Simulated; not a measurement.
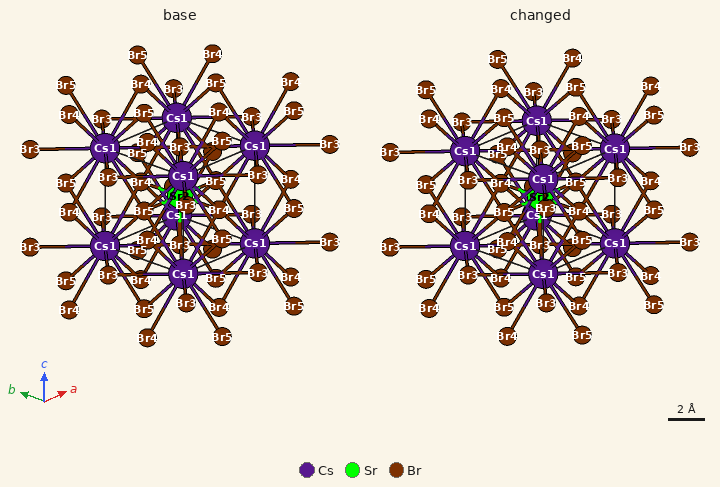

Left: crystalline CsSrBr3 (built on the cubic perovskite type) at its r2SCAN-relaxed geometry. Right: the same structure after one change, at the same scale. A ball-and-stick model of the cell of the calculation, seen from a free direction.

Computed with DFT, r2SCAN, plane waves, PAW. Set-up: plane-wave cutoff 500 eV; k-point mesh 4 × 4 × 4; occupations fixed; no spin polarisation.

Q: Which change leads from the left to the right?

A: The cell is strained by −3.0 % along c and none across it (volume −3.0 %). The atoms were relaxed with r2SCAN under that strain, and this is a single point on that geometry.

Q: And its effect?

A: It costs 6.3 meV per atom. Pressure: 0.0 GPa before, 0.7 GPa after. The principal stresses (compression positive) are 1.7 GPa along c and 0.2 GPa across it. All forces vanish by symmetry. The band gap: 4.93 eV before, 4.98 eV after. Some distances before and after: Br–Sr 2.982 → 2.893 to 2.982 Å, Br–Cs 4.217 → 4.155 to 4.217 Å. The space group (tolerance 0.01 Å) goes from Pm-3m (No. 221) to P4/mmm (No. 123).

Of two timed runs behind this (r2SCAN single point; inputs of 5 atoms), the shorter took 2.8 s of wall time and the longer 4.1 s, on 4 threads of Arm Neoverse V2. The hosts were shared, so the times are rough. The program was a development build.
